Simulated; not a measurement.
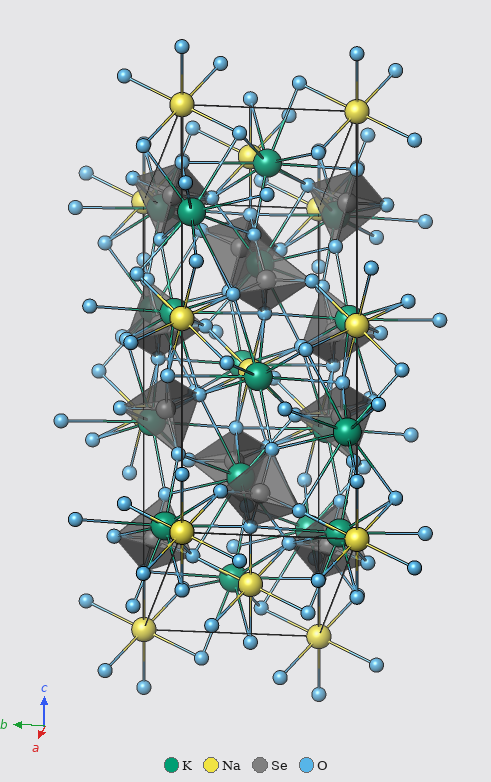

Structure drawing (polyhedral), viewed from a general direction. The conventional unit cell is drawn as a box. A few atoms beyond the faces are included. Cell: a = 10.196 Å, b = 5.886 Å, c = 15.071 Å, α = 90.00°, β = 90.00°, γ = 90.00°.

Caption:

This is K3NaSe2O8. The atoms follow space group C2/c (No. 15); the Bravais lattice is base-centred monoclinic. There are 56 atoms in the cell: 12 K, 4 Na, 8 Se, 32 O. Taking every contact within bonding distance, one finds K 9 to 10 (mean 9.3), Na 6, Se 4 and O 4 to 6 (mean 5.2).

Its origin is a structure as deposited in the Crystallography Open Database. The cell was then strained or its atoms displaced on purpose. The atoms were relaxed in a fixed cell with DFT, PBE, plane-wave PAW, scalar-relativistic.

The run behind this (28 atoms in its input) needed 35 s (wall time) on 4 threads of Intel Xeon 6975P-C (Granite Rapids), with a peak memory of 2 GiB. The host was shared, and the program was a development build.
